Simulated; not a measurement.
AlIn$_{3}$As$_{4}$

```
CELL_PARAMETERS angstrom
4.28714 0.00000 0.00000
0.00000 8.58391 0.00000
0.00000 0.00000 6.06631
ATOMIC_POSITIONS crystal
Al 0.00000 0.00000 0.99782
As 0.50000 0.00000 0.21951
In 0.50000 0.24058 0.49975
As 0.00000 0.23697 0.76107
In 0.00000 0.50000 0.00111
As 0.50000 0.50000 0.25994
In 0.50000 0.75942 0.49975
As 0.00000 0.76303 0.76107
```

Space group Pmm2; started from the ordered alloy on zincblende lattice prototype, which need not be the ambient phase.

Level of theory: DFT, PBE, plane waves, PAW.

Core electrons are frozen (PAW), and the valence fields are smoothed inside the atomic spheres.

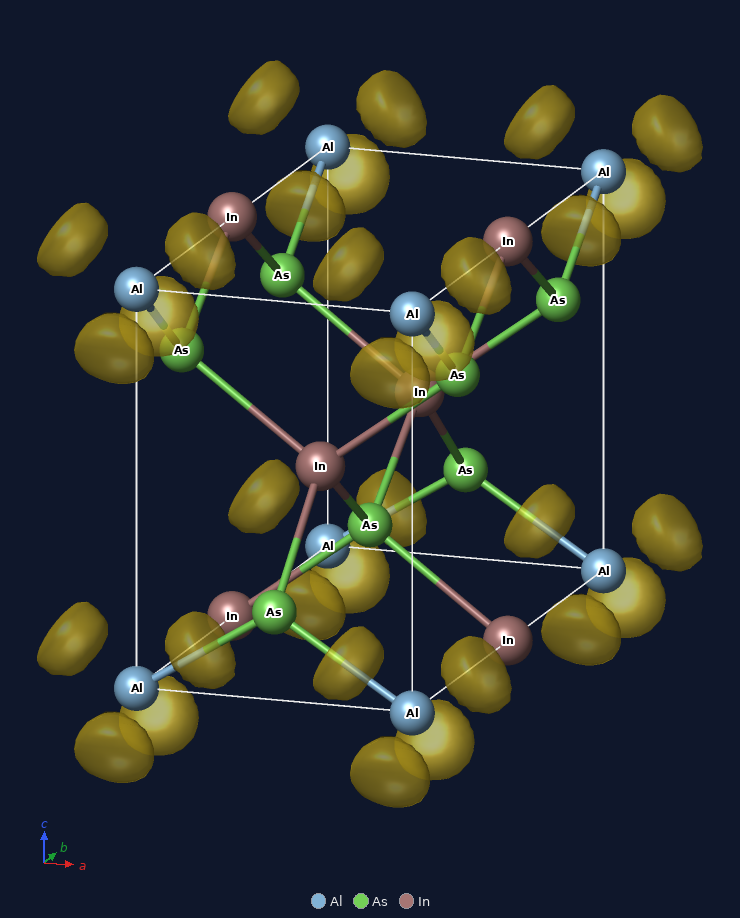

Figure 1. Isosurface of the electron localisation function at 0.8 (yellow), seen slightly off an axis. Only the valence region is drawn (cores and ρ < 0.01 e/Å³ removed). Sticks mark near contacts.

Identify the bonds, lone pairs and shells in this picture.

Answer. At this value the surface marks out four regions between bonded Al–As atoms (shared pairs), counted in one cell of 8 atoms. Regions shared between cells count once. Along the contacts the grid gives the following. Al–As (2.49 Å): the ELF peaks at about 0.90 between the atoms: localised, covalent bonding. In–As (2.66 Å): the ELF peaks at about 0.75 between the atoms.

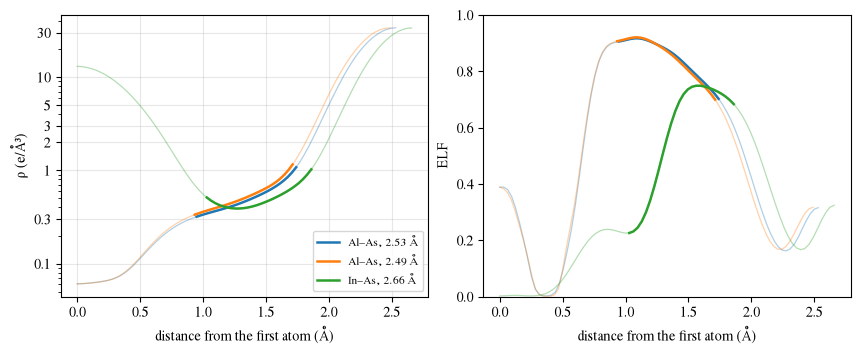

Figure 2. Valence pseudo-density and ELF along straight lines between neighbouring atoms. Thin, pale parts lie inside the atomic spheres.

Compare the contacts.

Answer. Al–As (2.53 Å): the density is about 0.43 e/Å³ at the midpoint; the ELF peaks at about 0.90 between the atoms: a covalent bond.
Al–As (2.49 Å): ρ at the midpoint is about 0.46 e/Å³; the ELF peaks at about 0.90 between the atoms (a shared electron pair).
In–As (2.66 Å): ρ at the midpoint is about 0.39 e/Å³; the ELF peaks at about 0.75 between the atoms.

Timing: the PBE relaxation behind this (8 atoms in its input) took 68 s (wall time) on 4 threads of Arm Neoverse V2, with a peak memory of 0.83 GiB. Command: `dft run input.yaml --threads 4 --pin off --max-ram 6451MiB --backend cpu --events-out ev --progress --plain --runs-dir out`. The host was shared, so the time is rough. The program was a development build.
